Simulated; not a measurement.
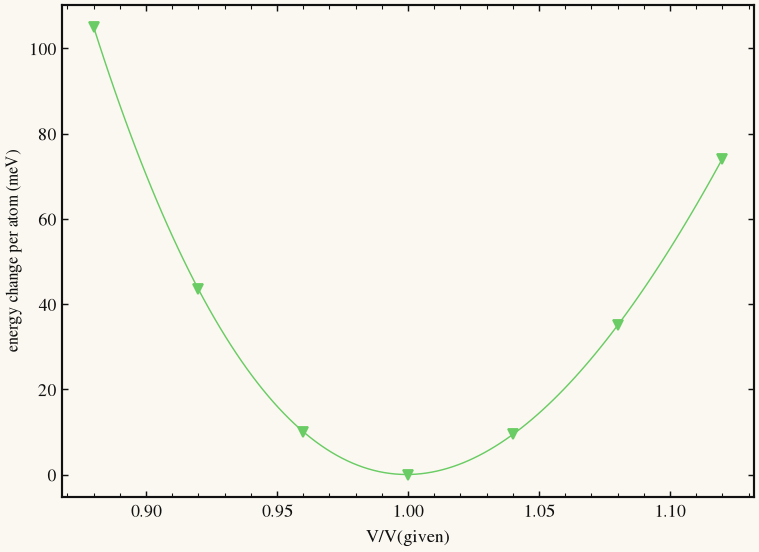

The figure shows the energy change per atom against V/V(given).

How it was computed, with an electronic-structure code: plane-wave DFT, scalar-relativistic PAW made under PBE with cores redone for the functional, no dispersion; the given relaxed cell is scaled uniformly, energy at zero smearing counts from the unscaled cell, pressure at the given Fermi-Dirac smearing is positive in compression. Level: PBE, spin-polarised. The state reached is without moments.

### For which of these solids was it computed?
A. Rh, Fd-3m (No. 227), 21.0 Å³/atom
B. Ti, P6_3/mmc (No. 194), 17.4 Å³/atom
C. Pt, Fm-3m (No. 225), 15.6 Å³/atom

B, Ti: energy change per atom from 0 meV to 105 meV, V0 17.39 Å³/atom, B0 112 GPa. The others give: Rh, energy change per atom from 0 meV to 153 meV, V0 20.92 Å³/atom, B0 129 GPa; Pt, energy change per atom from 0 meV to 229 meV, V0 15.64 Å³/atom, B0 248 GPa.

Timing: 21 timed runs behind this (PBE equation of state) needed 1.5 to 6.8 s of wall time each (median 3.1 s), on 2 to 4 threads of AMD EPYC 9R45 (Zen 5), where recorded. Some hosts were shared, so the times are rough. The program was a development build.
